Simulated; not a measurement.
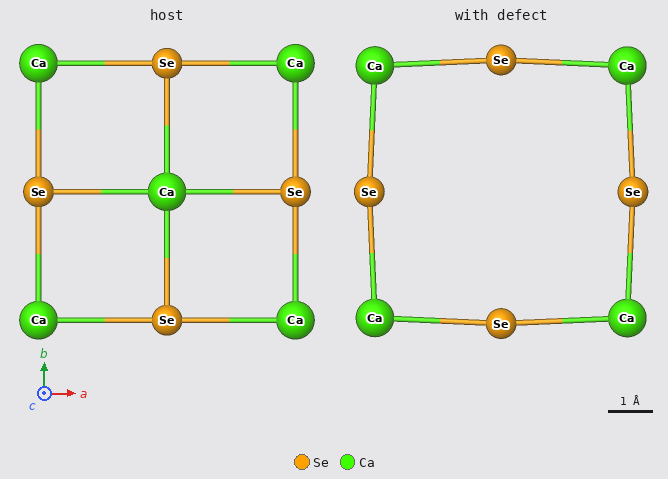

Left: perfect CaSe. Right: the same region with one point defect, after relaxing the atoms in a supercell of 64 sites. A ball-and-stick model of the atoms within 4.6 Å of one point, in a slice 5.0 Å thick across the line of sight, seen along the c axis.

Computed with DFT, PBEsol, PAW, plane waves. Set-up: plane-wave cutoff 420 eV; k-point mesh 1 × 1 × 1; mesh shifted by (0.25, 0.25, 0.25); no spin polarisation. Fermi-Dirac smearing of 0.01 eV. A uniform background neutralises the charged cell. The axes drawn are those of the host's conventional cell.

Q: What kind of defect was made?

A: A calcium atom is taken out (a vacancy).

The charge state of the cell is −2.

Q: What does the relaxation do around it?

A: Around the empty Ca site the host had 6 Se at 2.93 Å; after relaxation the nearest atoms are 6 Se at 3.01 Å. Of the host's atoms, a selenium atom moves furthest from its site, by 0.08 Å.

Limits of the set-up: the cell is charged, on a uniform background, and energies carry no finite-size correction.

The PBEsol relaxation behind this (63 atoms in its input) needed 3.8 s of wall time on one NVIDIA GB200 GPU, with 8 threads of Arm Neoverse V2. The machine was shared with other jobs. The program was a development build.
